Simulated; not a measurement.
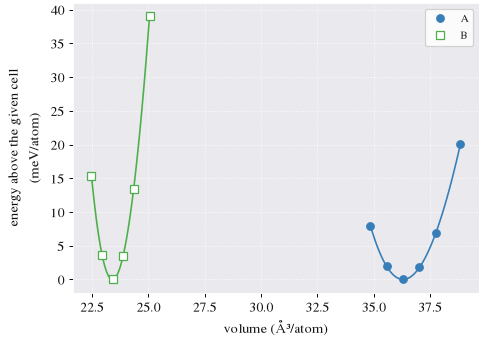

The figure compares two calculations of the energy against volume, each curve from its own zero. The first is for ThS, space group Fm-3m (No. 225) (cell built by us, not taken from a database).

The cell holds 2 atoms.

How it was computed, with an electronic-structure code: plane-wave density functional theory, PAW datasets, Gaussian smearing 0.05 eV: equation of state, the given cell scaled in volume with shape and atoms relaxed at each volume (as far as symmetry leaves them free); third-order Birch-Murnaghan fit. Level: r2SCAN, no spin polarisation.

- PAW set: soft_2
- wave cutoff: 500 eV
- k mesh: 10×10×10
- symmetry use: detected

In the second, Th is replaced by Ra on all its sites, which gives RaS in the same structure. The second calculation uses wave cutoff 600.0 eV and k mesh 6×6×6.

**Which of A and B is the second calculation, and what did the change do?**

A. The equilibrium volume rises from 23.41 to 36.30 Å³/atom (+55 %) and the bulk modulus falls from 123 to 41 GPa (−67 %).

V0 and the bulk modulus come from third-order Birch–Murnaghan fits.

Run times: 12 of the runs behind this (r2SCAN single point; inputs of 2 atoms) took 2.3 to 14 s of wall time each (median 2.9 s), on 2 threads of AMD EPYC 7R43 (Zen 3), where recorded. Some hosts were shared, and the program was a development build.
